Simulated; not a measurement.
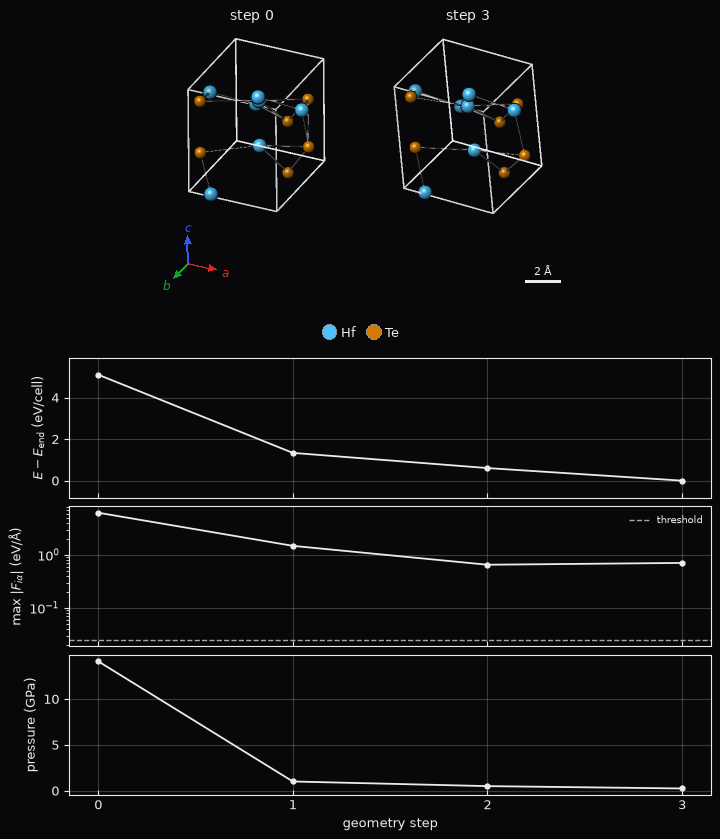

First and last geometry of a relaxation of crystalline Hf₃Te₂ (a generated structure, set up in P1) (coarse preliminary run), with the history of the run. The picture is a ball-and-stick view of the cell of the calculation, seen from a free direction.

These are results of DFT PBE, scalar-relativistic, plane waves, PAW, not measurements. Set-up: plane-wave cutoff 420 eV; k-point mesh 4 × 4 × 4; occupations gaussian; smearing width 0.2 eV; no spin polarisation; cell and atoms relaxed; force threshold 0.025 eV/Å; at most 60 steps.

### Read the history and describe the run.

The run was cut off at its time limit before it had confirmed the relaxation, so the last structure need not be the relaxed one. The largest move relative to the cell is that of a Hf atom, 0.52 Å along [1 2 1]. By element the largest moves are Hf 0.52 Å, Te 0.32 Å. The drawn cell changes as follows: a 5.593 → 5.683 Å (+1.6 %), b 6.384 → 6.500 Å (+1.8 %), c 7.054 → 7.104 Å (+0.7 %), α 89.0° → 84.0°, β 90.5° → 97.5°, γ 92.9° → 93.3°; the volume changes by +2.8 %. Some distances before and after: Hf–Te 2.374 → 2.885 Å, Hf–Hf 3.914 → 3.429 Å, Hf–Te 2.498 → 2.920 Å, Hf–Te 2.598 → 2.960 Å. Among the angles between lasting bonds that change: Hf–Hf–Te 118.7° → 141.9°, Hf–Hf–Te 119.7° → 98.9°, Hf–Hf–Te 119.2° → 98.6°. The space group stays P1 (No. 1). Over 3 geometry steps the energy falls by 5.103 eV per cell of the calculation. Largest force component: 6.2 eV/Å at the start, 0.71 eV/Å at the end. The pressure goes from 14.11 to 0.25 GPa. Cost: 6.1 min on 1 thread of Intel(R) Xeon(R) 6975P-C (Granite Rapids), on a shared host, peak memory 1.1 GiB.
